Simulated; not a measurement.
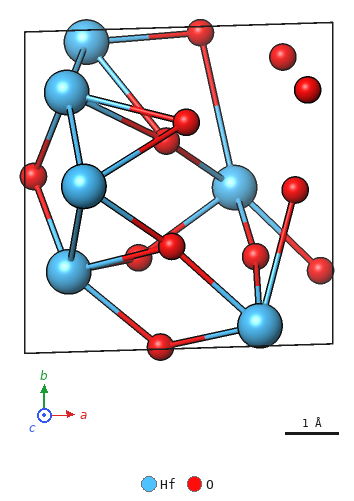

Starting frame of a dynamics run of an amorphous cell of composition HfO₂ (18 atoms in the cell). A ball-and-stick model of the simulation cell, seen along the c axis. Bonds to atoms that aren't drawn are left out.

Theory: DFT PBE, scalar-relativistic, plane waves, PAW.

The input:
```yaml
crystal:
  lattice:
    - [5.913382, 0.093665, -0.026317]
    - [0.093665, 6.169229, -0.029352]
    - [-0.026317, -0.029352, 5.666068]
  atoms:
    - { symbol: Hf, position: [0.1921217471, 0.5140667699, 0.9924595441] }
    - { symbol: Hf, position: [0.7640577493, 0.063575938, 0.7506136729] }
    - { symbol: Hf, position: [0.2005522761, 0.9626240936, 0.1895151477] }
    - { symbol: Hf, position: [0.1428893735, 0.2496624325, 0.5747011674] }
    - { symbol: Hf, position: [0.6816170852, 0.4957278045, 0.0842335872] }
    - { symbol: Hf, position: [0.1364167663, 0.8078128555, 0.6355363897] }
    - { symbol: O, position: [0.8382704723, 0.8972404483, 0.3920830236] }
    - { symbol: O, position: [0.9188097409, 0.792629323, 0.9900101626] }
    - { symbol: O, position: [0.369735376, 0.2862965579, 0.2539853837] }
    - { symbol: O, position: [0.570644258, 0.9809680087, 0.0835310689] }
    - { symbol: O, position: [0.4772232674, 0.3186879078, 0.7898512451] }
    - { symbol: O, position: [0.878315545, 0.4824839431, 0.7383830352] }
    - { symbol: O, position: [0.7497315017, 0.2789591111, 0.4041823093] }
    - { symbol: O, position: [0.4409606147, 0.0067341388, 0.5378611867] }
    - { symbol: O, position: [0.9606661445, 0.2290948677, 0.0476492761] }
    - { symbol: O, position: [0.0283405289, 0.5496447014, 0.3553109062] }
    - { symbol: O, position: [0.5245573258, 0.7033826521, 0.7890922895] }
    - { symbol: O, position: [0.4597197187, 0.6470089597, 0.3746755098] }
  symmetry: { detect: false }
basis:
  ecutwfc: 320
  xc_grid: 1
kpoints:
  mp_grid: { grid: [1, 1, 1], shift: [0.0, 0.0, 0.0] }
hamiltonian:
  xc: pbe
scf:
  occupations: { method: fermi_dirac, width: 0.3102 }
  lower_state_search: "off"
  convergence: { dr2_threshold: 1.0e-05 }
output:
  forces: true
  stress: true
md:
  timestep: 2.0
  n_steps: 24
  ensemble: nvt_langevin
  friction: 0.03
  temperature: 3600.0
  initial_velocities: maxwell_boltzmann
  seed: 48797
```

Run as
```bash
dft run input.yaml --threads 2 --pin off --max-ram 5120MiB --backend cpu --events-out ev --progress --plain --runs-dir out
```

Question: What does the trajectory do?

Answer: Over the second half the temperature averages 5122 K (spread ±515 K). That is above the set 3600 K, because the structure releases potential energy faster than the thermostat removes it. The potential energy still changes at the end, so equilibrium isn't shown. The potential energy in the second half lies on average 596 meV per atom below the first frame. The mean pressure there is 39.4 GPa. In the second half of the run the atoms are, in the root-mean-square, this far from where they began (common drift taken out): O 0.70 Å, Hf 0.24 Å. The run lasts only 48 fs, too short to tell vibration from diffusion.

Along the run:

```csv
time (fs),potential energy (meV/atom),T (K),p (GPa)
0.0,0.0,3400,-4.0
4.0,-33.9,2912,-3.7
8.0,-95.1,2782,-1.3
12.0,-169.8,3454,3.8
16.0,-296.5,4801,10.9
20.0,-458.6,5902,19.2
24.0,-558.3,5409,26.4
28.0,-552.7,6080,36.3
32.0,-513.5,5023,42.6
36.0,-537.7,4801,45.1
40.0,-619.5,5420,44.2
44.0,-693.4,4847,39.9
48.0,-710.1,3965,36.7
```

The paths of the atoms:

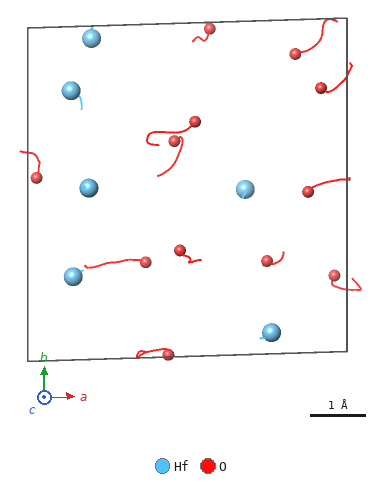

Limits of the set-up: the cutoff lies below the recommended one; the periodic images lie only 5.7 Å apart, so the values are limited by the cell's size.

Cost: 32 s on 2 threads of Intel(R) Xeon(R) Processor @ 2.70GHz (shared host), peak memory 0.38 GiB.
